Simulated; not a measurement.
```
Er Si
1.0
     4.09060    0.00000    0.00000
    -2.04530    3.54256    0.00000
     0.00000    0.00000    3.87629
Er Si
1 2
Cartesian
  0.0000 0.0000 0.0000
  0.0000 2.3617 1.9381
  2.0453 1.1808 1.9381
```

Space group P6/mmm; a structure generated by program, which may or may not match a known phase; computed without spin polarisation; no Hubbard U on the f states and no spin–orbit coupling.

Computed with DFT PBE, scalar-relativistic, plane waves, PAW; 4f electrons in the core of a trivalent norm-conserving potential.

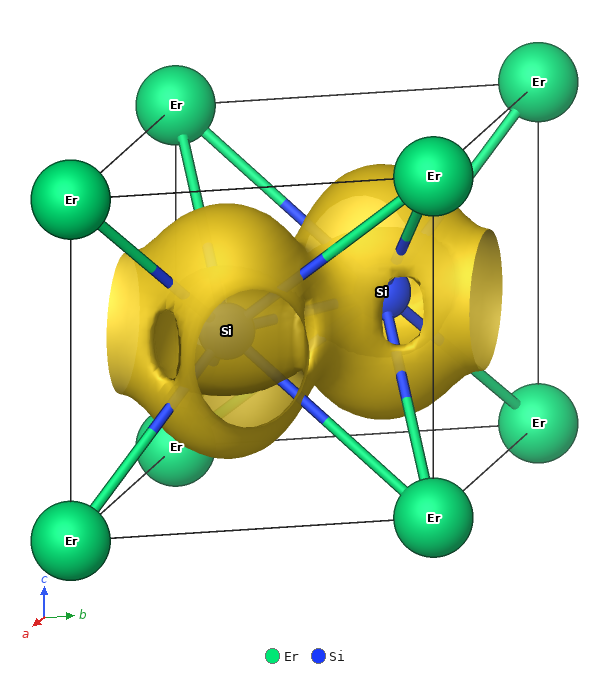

ErSi₂. Isosurface of the electron localisation function at 0.65 (yellow), seen slightly off an axis. Only the valence region is drawn (cores and ρ < 0.01 e/Å³ removed). Sticks mark near contacts.

Question: Where are the electrons localised?

Answer: At this value the surface marks out sheets that run through the cell in two directions, counted in one cell of 3 atoms. Regions shared between cells count once.

Values along the shortest contacts:
Si–Si (2.36 Å): the ELF peaks at about 0.80 between the atoms. Er–Si (3.06 Å): the ELF peaks at about 0.70 in the valence shell of Si, 1.0 Å from its nucleus, and drops to about 0.10 between the two atoms.

Question: Does the calculation make it a metal, or give it a gap?

Answer: It has no gap at the Fermi level in this calculation.

Timing: the PBE cell relaxation behind this (3 atoms in its input) took 2.8 min of wall time on one thread of Intel Xeon at 2.5 GHz (Skylake/Cascade Lake), with a peak memory of 0.55 GiB. The command was `dft run input.yaml --threads 1 --pin off --max-ram 2560MiB --backend cpu --events-out ev --progress --plain --runs-dir out`. The host was shared with other jobs. The program was a development build.
